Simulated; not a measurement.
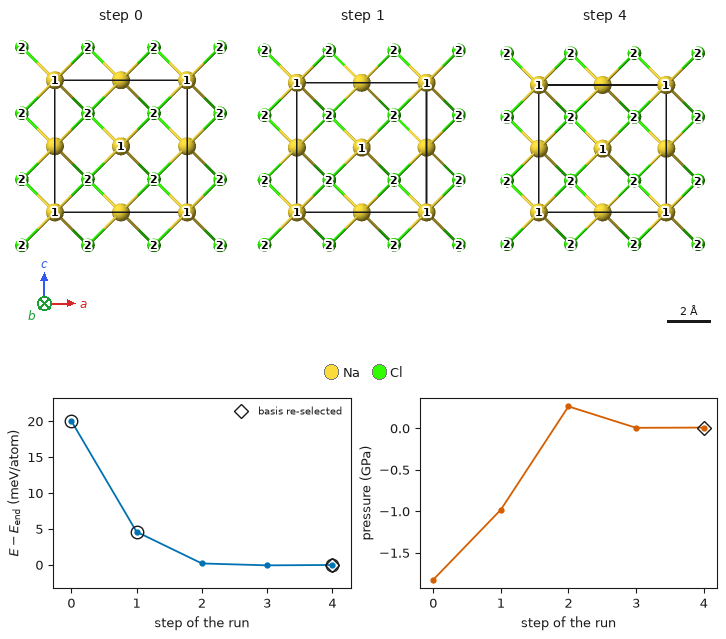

Frames of a relaxation of crystalline NaCl (built on the zincblende type), marked on the history of the run. A ball-and-stick model of the conventional cell (4 times the calculation's cell), seen along the b axis. Lengths and directions refer to the drawn axes.

Level of theory: DFT, LDA, plane waves, PAW. Set-up: plane-wave cutoff 420 eV; k-point mesh 6 × 6 × 6; occupations fermi dirac; smearing width 0.02 eV; no spin polarisation; cell and atoms relaxed; force threshold 0.005 eV/Å.

What happens along the run?

Answer. No atom moves by more than 0.005 Å relative to the cell. The volume changes by −10.5 %, with a = b = c 6.253 → 6.027 Å (−3.6 %). Among the contacts that change: Na1–Cl2 2.708 → 2.610 Å. The space group stays F-43m (No. 216). After 3 accepted moves (4 points after the start) the energy has fallen by 20.1 meV per atom. All forces vanish by symmetry, so only the cell relaxes. The pressure goes from −1.82 to 0.01 GPa. The SCF was repeated once at an unchanged geometry on a basis and grid sized afresh for the cell, which shifted the energy by 0.1 meV per atom at most. Energy changes below include the shifts from bases selected anew. From step 0 to 1: volume −5.7 %, energy −15.5 meV per atom. From step 1 to 4: volume −5.1 %, energy −4.6 meV per atom.

Cost: the LDA relaxation behind this (2 atoms in its input) took 2.7 s of wall time on 2 threads of Arm Neoverse V1, with a peak memory of 0.28 GiB. The command was `dft run input.yaml --threads 2 --pin off --max-ram 2211MiB --backend cpu --events-out ev --progress --plain --runs-dir out`. The host was shared, so the time is rough. The program was a development build.
